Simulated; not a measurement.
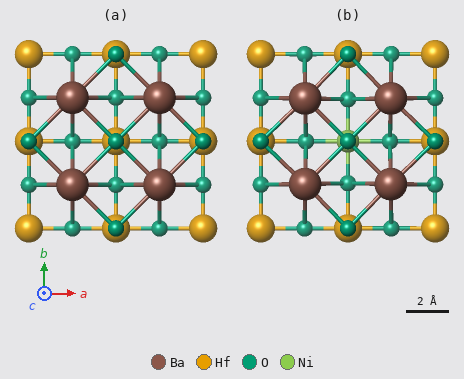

Left: perfect BaHfO$_{3}$. Right: the same region with one point defect, after relaxing the atoms in a supercell of 40 sites. Style: ball-and-stick. Shown: the atoms within 6.0 Å of one point, in a slice 5.0 Å thick across the line of sight, along the c axis.

Theory: DFT, PBEsol, PAW, plane waves. (plane-wave cutoff 420 eV; k-point mesh 1 × 1 × 1; mesh shifted by (0.25, 0.25, 0.25); no spin polarisation) Fermi-Dirac smearing of 0.01 eV. The axes drawn are those of the host's conventional cell.

> What kind of defect was made?

A hafnium atom is replaced by nickel.

The charge state of the cell is 0.

> What does the relaxation do around it?

In the host the Hf atom has 6 O at 2.08 Å; the Ni atom ends with 6 O at 2.00 Å. Of the host's atoms, an oxygen atom moves furthest from its site, by 0.08 Å.

Limits of the set-up: the periodic images lie only 8.3 Å apart, so the values are limited by the cell's size; an element that often carries a moment was run without spin polarisation.

The PBEsol relaxation behind this (40 atoms in its input) needed 26 s on 7 threads of Arm Neoverse V2. Command: `dft run in.yaml --threads 7 --pin off --max-ram 13300MiB --runs-dir r --events-out ev --progress --plain`. The machine was shared, so the time is rough. The program was a development build.
